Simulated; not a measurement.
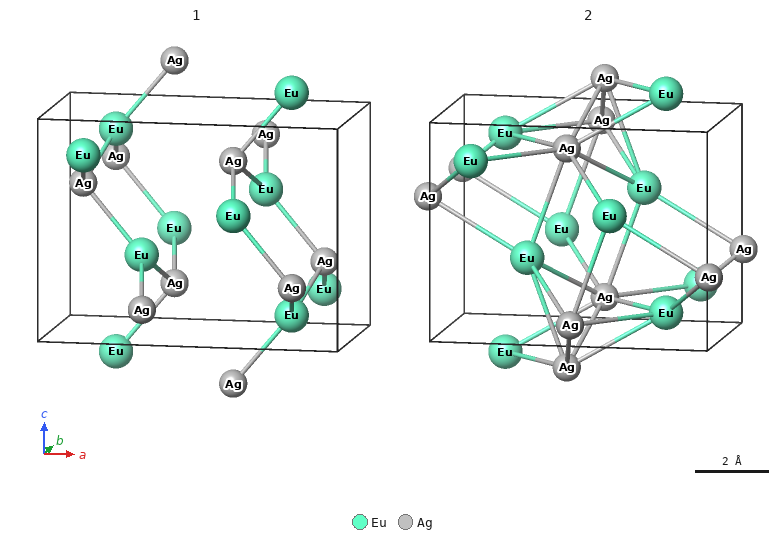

Two geometries of crystalline EuAg (a generated structure, set up in Pnma) (coarse preliminary run), drawn at one scale. One is the start of a relaxation, the other its converged end. Style: ball-and-stick. Shown: the cell of the calculation, slightly off an axis.

Level of theory: DFT PBE, scalar-relativistic, plane waves, PAW. (plane-wave cutoff 420 eV; k-point mesh 4 × 4 × 4; occupations gaussian; smearing width 0.1 eV; collinear spin; cell and atoms relaxed; force threshold 0.05 eV/Å; at most 80 steps)

> Which geometry has the lower energy?

Structure 2 is the relaxed one. The largest moves relative to the cell, 1.33 Å, are those of Ag atoms. Largest moves by element: Ag 1.33 Å, Eu 0.06 Å. The volume changes by −3.3 %, with a 8.490 → 7.860 Å (−7.4 %), b 4.552 → 4.838 Å (+6.3 %), c 6.262 → 6.156 Å (−1.7 %). Among the contacts that change: Ag–Eu 4.429 → 3.288 Å, Ag–Eu 4.385 → 3.245 Å, Ag–Ag 3.918 → 2.959 Å, Ag–Eu 2.596 → 3.292 Å. New near contacts form, among them: Ag–Ag (3.92 → 2.96 Å), Ag–Eu (4.38 → 3.25 Å), Ag–Eu (4.43 → 3.29 Å). Bond angles that change, for instance: Ag–Eu–Ag 122.5° → 94.6°, Eu–Ag–Eu 122.5° → 94.6°, Eu–Ag–Eu 103.1° → 76.9°. The space group stays Pnma (No. 62). Over 8 accepted moves (9 points after the start) the energy falls by 1177 meV per atom. Largest force component: 3.1 eV/Å at the start, 0.016 eV/Å at the end. Pressure: 13.81 GPa at the start and −0.05 GPa at the end. At 1 point the geometry stayed and the basis and grid were re-selected for the new cell (energy shift of 0.5 meV per atom at most each time).

Limits of the set-up: 4f states are treated without a Hubbard U.

The PBE cell relaxation behind this (8 atoms in its input) took 3.3 min of wall time on 8 threads of Arm Neoverse V2, with a peak memory of 1.9 GiB. Command: `dft run input.yaml --threads 8 --pin off --max-ram 14336MiB --backend cpu --events-out ev --progress --plain --runs-dir out`. The host was shared, so the time is rough. The program was a development build.
